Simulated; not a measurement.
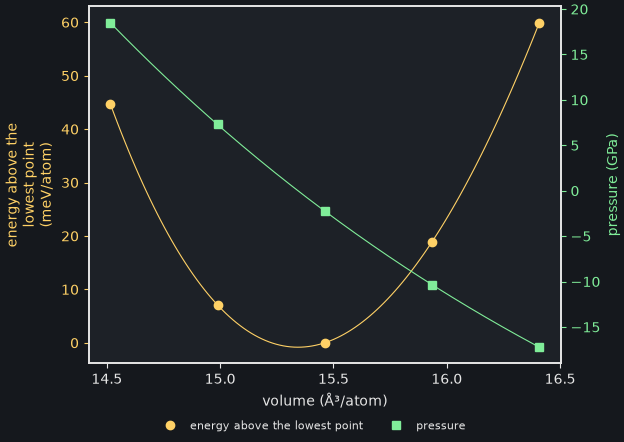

The picture above shows the energy above the lowest point and pressure against volume for Mo, space group Im-3m (No. 229) (one of a set of cubic test structures, which need not be the stable phase).

How it was computed, with a development build: equation of state of a cubic crystal from periodic Kohn-Sham density functional theory without spin, third-order Birch-Murnaghan fit to the free energies; pressure corrected for the finite basis. Level: HSE06.

structure type bcc; atoms in cell 1; space group number 229; lattice centring body-centred primitive; k mesh 6×6×6; occupation method Fermi–Dirac; occupation width 0.1 eV; wave cutoff 420 eV; datasets soft-1 PAW; density tolerance 1e-10 eV; bands 11; density cutoff ratio 4; search for lower states default; exchange singularity Wigner-Seitz.

Tabulate the plotted points.

```json
{"volume (Å³/atom)": "14.52", "energy above the lowest point (meV/atom)": "44.8", "pressure (GPa)": "18.5"}
{"volume (Å³/atom)": "14.99", "energy above the lowest point (meV/atom)": "7.1", "pressure (GPa)": "7.3"}
{"volume (Å³/atom)": "15.46", "energy above the lowest point (meV/atom)": "0.0", "pressure (GPa)": "-2.2"}
{"volume (Å³/atom)": "15.94", "energy above the lowest point (meV/atom)": "18.9", "pressure (GPa)": "-10.3"}
{"volume (Å³/atom)": "16.41", "energy above the lowest point (meV/atom)": "59.9", "pressure (GPa)": "-17.2"}
```

Caveats: coarse k-mesh, values are not converged in k.
